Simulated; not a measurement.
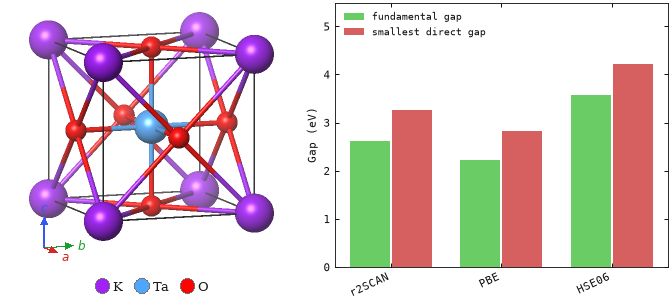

Gaps of KTaO3, space group Pm-3m (No. 221), 5 atoms in the cell, cubic perovskite type, at several levels of theory on one cell (plane waves and PAW; edges over the mesh and the special points).

How does the gap depend on the level, and does its kind change?

Answer. In rising order: PBE 2.22 eV, r2SCAN 2.63 eV and HSE06 3.57 eV. It is indirect at every level.

Timing: 3 timed runs behind this (inputs of 5 atoms) took 1.6 to 34 s of wall time each, on 2 threads of AMD EPYC 7R13 (Zen 3). The hosts were shared with other jobs. The program was a development build.
